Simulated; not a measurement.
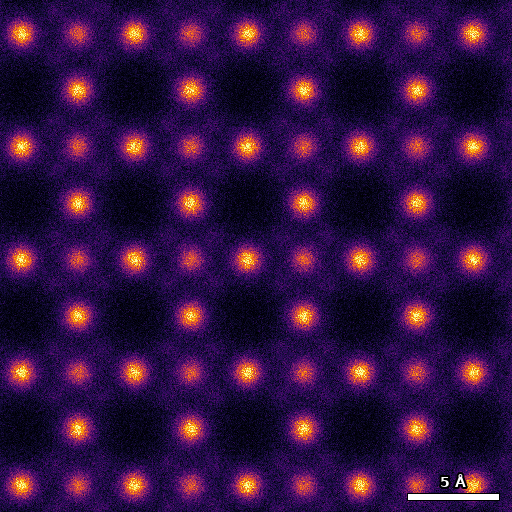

Integrated-DPC-like image of K2MgH4. Simulated as the projected potential of neutral atoms (B = 0.5 Å²) blurred by a 0.76 Å probe, the thin-sample limit of integrated differential phase contrast. Shot noise was added.

What two-dimensional lattice does the image show, and how large is its cell?

Answer. The pattern repeats on a square net with a repeat of 6.3 Å.

Which plane group does this projection have?

Answer. p4mm: fourfold points with mirror lines through them along the axes and the diagonals.

How many columns does the smallest repeating cell hold, and how many levels of brightness?

Answer. 7 columns in the primitive cell of 40.1 Å², with 3 levels of brightness (about 100, 65, 15 % of the brightest, counted from the darkest point).

The crystal is K2MgH4 (P4/mmm, No. 123) seen along [001]. Structure used: the end point of a relaxation with DFT r2SCAN, scalar-relativistic, plane waves, PAW; the starting structure was generated, so it need not be a known form of this composition.

Cost: the r2SCAN cell relaxation behind this (7 atoms in its input) took 79 s on one thread of AMD EPYC (Zen 3), with a peak memory of 0.72 GiB. Command: `dft run input.yaml --threads 1 --pin off --max-ram 2560MiB --backend cpu --events-out ev --progress --plain --runs-dir out`. The host was shared with other jobs. The program was a development build.
